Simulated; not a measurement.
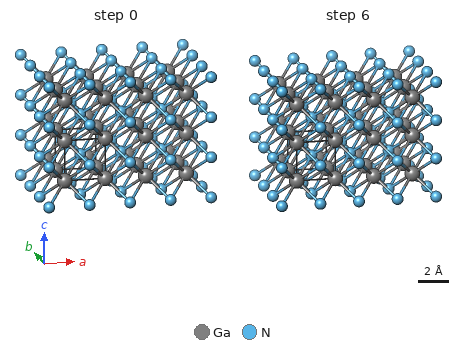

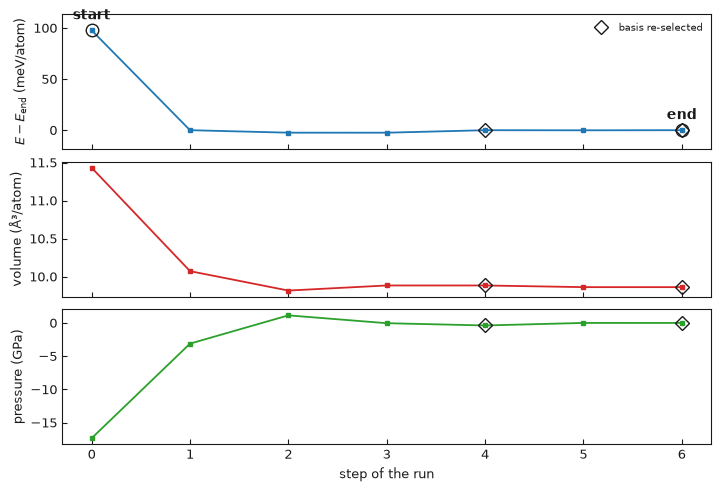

First and last geometry of a relaxation of crystalline GaN (built on the CsCl-221 type type), with the history of the run. Style: ball-and-stick. Shown: the cell of the calculation, repeated 3 × 2 × 2 with one cell outlined, slightly off an axis.

The calculation used DFT, PBEsol, plane waves, PAW. (plane-wave cutoff 420 eV; k-point mesh 8 × 8 × 8; occupations fermi dirac; smearing width 0.03 eV; no spin polarisation; cell and atoms relaxed; force threshold 0.01 eV/Å; at most 120 steps)

**Read the history and describe the run.**

It converged. Over 4 accepted moves (6 points after the start) the energy falls by 97.7 meV per atom. All forces vanish by symmetry, so only the cell relaxes. The pressure goes from −17.33 to 0.00 GPa. At 2 points the geometry stayed and the basis and grid were re-selected for the new cell (energy shift of 2.4 meV per atom at most each time). No atom moves by more than 0.005 Å relative to the cell. Cell: a = b = c 2.838 → 2.702 Å (−4.8 %). Volume −13.7 %. Among the contacts that change: Ga–N 2.458 → 2.340 Å. The space group stays Pm-3m (No. 221).

```csv
step,"E − E(0), meV/atom","pressure, GPa","volume, Å³/atom",note
0,0.00,-17.33,11.432,
1,-97.69,-3.11,10.072,
2,-100.12,1.14,9.817,
3,-100.14,-0.04,9.884,
4,-97.70,-0.38,9.884,"same geometry, new basis"
5,-97.79,0.00,9.862,
6,-97.69,0.00,9.862,"same geometry, new basis"
```

The PBEsol relaxation behind this (2 atoms in its input) took 2.6 s on 2 threads of Arm Neoverse V2, with a peak memory of 0.28 GiB. Launch command: `dft run input.yaml --threads 2 --pin off --max-ram 2211MiB --backend cpu --events-out ev --progress --plain --runs-dir out`. The host was shared with other jobs. The program was a development build.
